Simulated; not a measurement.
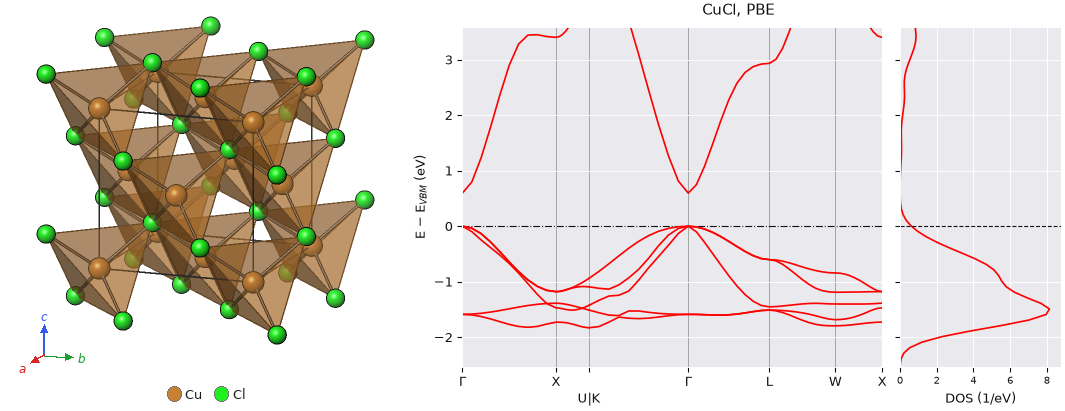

Band structure and density of states, beside the structure. Energies are counted from the top of the valence band. The DOS curve is built from the levels of the k mesh with Gaussians 0.55 eV wide, which also blur the band edges; ripples of that width can come from the mesh.

System: zincblende CuCl, space group F-43m (No. 216), 2 atoms in the primitive cell, relaxed with r2SCAN.

```cif
data_structure
_symmetry_space_group_name_H-M 'P 1'
_symmetry_Int_Tables_number 1
_cell_length_a 3.7883
_cell_length_b 3.7883
_cell_length_c 3.7883
_cell_angle_alpha 60.000
_cell_angle_beta 60.000
_cell_angle_gamma 60.000
_cell_volume 38.44
loop_
_atom_site_label
_atom_site_type_symbol
_atom_site_fract_x
_atom_site_fract_y
_atom_site_fract_z
_atom_site_occupancy
Cu1 Cu 0.00000 0.00000 0.00000 1
Cl1 Cl 0.25000 0.25000 0.25000 1
```

Computed with an electronic-structure code: PBE, built-in PAW set, no spin polarisation, no spin-orbit coupling, 8×8×8 k mesh, 420 eV cutoff.

**Is there a gap? Give its size, its kind and where the band edges lie.**

The bands leave a gap. The gap along this path is 0.60 eV and direct: both edges lie at Γ.

LDA, GGA and most meta-GGA functionals understate gaps.

Time and hardware: the PBE band structure behind this (2 atoms in its input) took 3.1 s (wall time) on 2 threads of Arm Neoverse V1, with a peak memory of 0.31 GiB. Launch command: `dft run input.yaml --threads 2 --pin off --max-ram 2211MiB --backend cpu --events-out ev --progress --plain --runs-dir out`. The host was shared, and the program was a development build.
